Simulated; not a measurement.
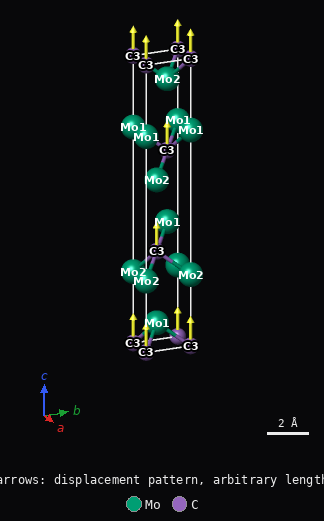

Phonons of crystalline Mo₂C (a generated structure), at the zone centre. The optical levels lie at 158 (×2), 280, 602 (×2), 624 cm⁻¹. One mode is drawn. The yellow arrows give the relative displacements of the atoms. The picture is a ball-and-stick view of the conventional cell (3 times the calculation's cell), seen slightly off an axis. Lengths and directions refer to the drawn axes.

The calculation used DFT PBE, scalar-relativistic, plane waves, PAW. Set-up: plane-wave cutoff 420 eV; k-point mesh 18 × 18 × 18; occupations fermi dirac; smearing width 0.15 eV; no spin polarisation.

The frequencies depend somewhat on the k-mesh and the smearing.

### To which level does it belong?

The level at 624 cm⁻¹. This is the A₂u mode, the highest optical level, infrared-active by symmetry. The C sublattice moves against the Mo sublattice, along c; the kinetic energy is shared as C 94 %, Mo 6 %. In this calculation the crystal has no gap, so free carriers would screen its infrared response.

Cost: the PBE phonon run behind this took 11 min of wall time on one thread of AMD EPYC 9R45 (Zen 5), with a peak memory of 2.7 GiB. Command: `dft run input.yaml --threads 1 --pin off --max-ram 3072MiB --backend cpu --events-out ev --progress --plain --runs-dir out`. The host was shared, so the time is rough. The program was a development build.
